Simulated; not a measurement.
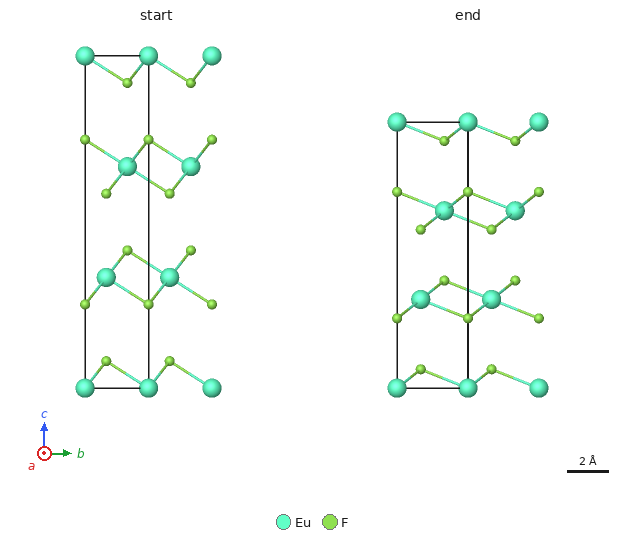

The structure of a crystal of EuF2 (built on the CdCl2 type) before (left) and after (right) a relaxation, at one scale.

Style: ball-and-stick. Shown: the conventional cell (3 times the calculation's cell), repeated 1 × 2 × 1 with one cell outlined, along the a axis. Lengths and directions refer to the drawn axes.

The calculation used DFT PBE+U, scalar-relativistic, plane waves, PAW. Settings: plane-wave cutoff 420 eV; k-point mesh 8 × 8 × 8; occupations gaussian; smearing width 0.05 eV; U Eu 6.0 eV; collinear spin; cell relaxed at fixed volume; force threshold 0.04 eV/Å; at most 40 steps.

### What changed between the two?

Over 7 accepted moves (10 points after the start) the energy falls by 191 meV per atom. The largest force component goes from 1.1 to 0.00076 eV/Å. Pressure: −0.69 GPa at the start and −3.25 GPa at the end. The line search rejected the trial step at point 8 of the run, counted from 0. At 2 points the geometry stayed and the basis and grid were re-selected for the new cell (energy shift of 17.1 meV per atom at most each time). The largest moves relative to the cell, 0.14 Å, are those of F atoms. Eu stays in place. The drawn cell changes at constant volume: a = b 3.649 → 4.077 Å (+11.7 %), c 16.549 → 13.253 Å (−19.9 %). Among the contacts that change: Eu–F 2.500 → 2.535 Å. Among the angles between lasting bonds that change: F–Eu–F 86.3° → 72.9°, Eu–F–Eu 93.7° → 107.1°, F–Eu–F 93.7° → 107.1°. The space group stays R-3m (No. 166).

Cost: the PBE+U fixed-volume relaxation behind this (3 atoms in its input) needed 78 s of wall time on 2 threads of Arm Neoverse V1, with a peak memory of 0.54 GiB. Command: `dft run input.yaml --threads 2 --pin off --max-ram 2662MiB --backend cpu --events-out ev --progress --plain --runs-dir out`. The host was shared, so the time is rough. The program was a development build.
